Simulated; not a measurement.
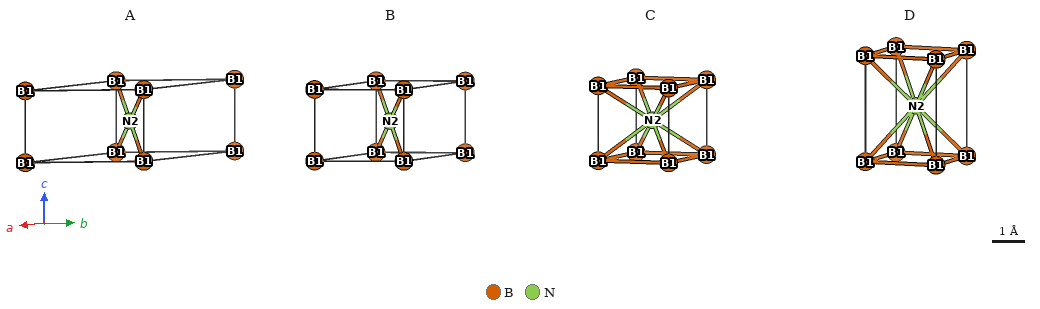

4 geometries from one relaxation of crystalline BN (a generated structure, set up in Cmmm) (coarse preliminary run), in shuffled order. The picture is a ball-and-stick view of the cell of the calculation, seen slightly off an axis.

Computed with DFT PBE, scalar-relativistic, plane waves, PAW. Settings: plane-wave cutoff 420 eV; k-point mesh 8 × 8 × 6; occupations gaussian; smearing width 0.1 eV; no spin polarisation; cell and atoms relaxed; force threshold 0.04 eV/Å; at most 70 steps.

Question: Order the frames from highest to lowest energy.

Answer: D, C, B, A. They are steps 0, 6, 17, 35, at +2621 meV per atom, +1373 meV per atom, +169 meV per atom relative to the last. Over 30 accepted moves (35 points after the start) the energy falls by 2621 meV per atom. All forces vanish by symmetry, so only the cell relaxes. The pressure goes from −32.03 to 0.06 GPa. The SCF was repeated 5 times at an unchanged geometry on a basis and grid sized afresh for the cell, which shifted the energy by 164 meV per atom at most. No atom moves by more than 0.005 Å relative to the cell. The volume changes by −2.6 %, with a = b 2.379 → 3.749 Å (+57.6 %), c 3.365 → 2.281 Å (−32.2 %), γ 93.2° → 144.7°. Among the contacts that change: N2–N2 2.379 → 3.749 Å, B1–B1 2.379 → 3.749 Å, B1–N2 2.412 → 3.750 Å, B1–B1 (another image) 3.365 → 2.281 Å. The space group stays Cmmm (No. 65). The run took 31 s on 1 thread of Arm Neoverse V2, on a shared host, peak memory 0.27 GiB.

Limits of the set-up: layers or molecules are held without a dispersion correction, so any spacing between them is unreliable.
